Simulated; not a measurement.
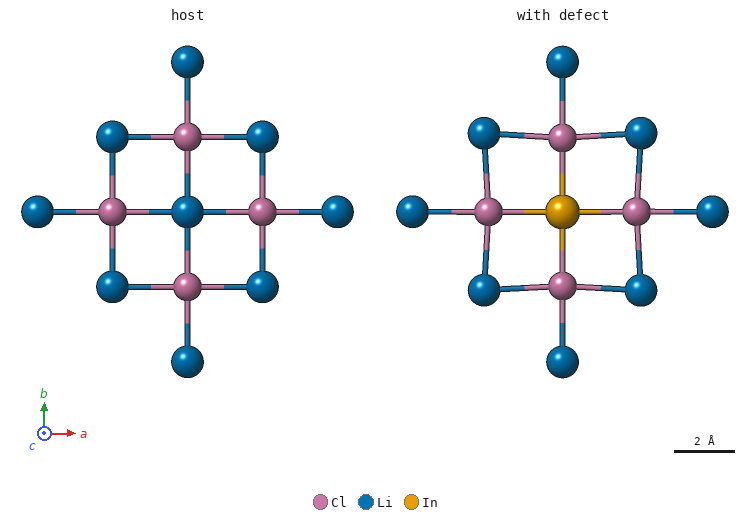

Left: perfect LiCl. Right: the same region with one point defect, after relaxing the atoms in a supercell of 64 sites. A ball-and-stick model of the atoms within 5.4 Å of one point, in a slice 3.4 Å thick across the line of sight, seen along the c axis.

Theory: DFT, PBEsol, PAW, plane waves. Set-up: plane-wave cutoff 420 eV; k-point mesh 1 × 1 × 1; mesh shifted by (0.25, 0.25, 0.25); no spin polarisation. Fermi-Dirac smearing of 0.01 eV. A uniform background neutralises the charged cell. The axes drawn are those of the host's conventional cell.

Q: Which defect is it?

A: A lithium atom is replaced by indium.

The charge state of the cell is +2.

Q: What does the relaxation do around it?

A: In the host the Li atom has 6 Cl at 2.53 Å; the In atom ends with 6 Cl at 2.50 Å. Of the host's atoms, a lithium atom moves furthest from its site, by 0.17 Å.

Limits of the set-up: the cell is charged, on a uniform background, and energies carry no finite-size correction.

Cost: the PBEsol relaxation behind this (64 atoms in its input) took 4.3 s on one NVIDIA GB200 GPU, with 8 threads of Arm Neoverse V2. The machine was shared, so the time is rough. The program was a development build.
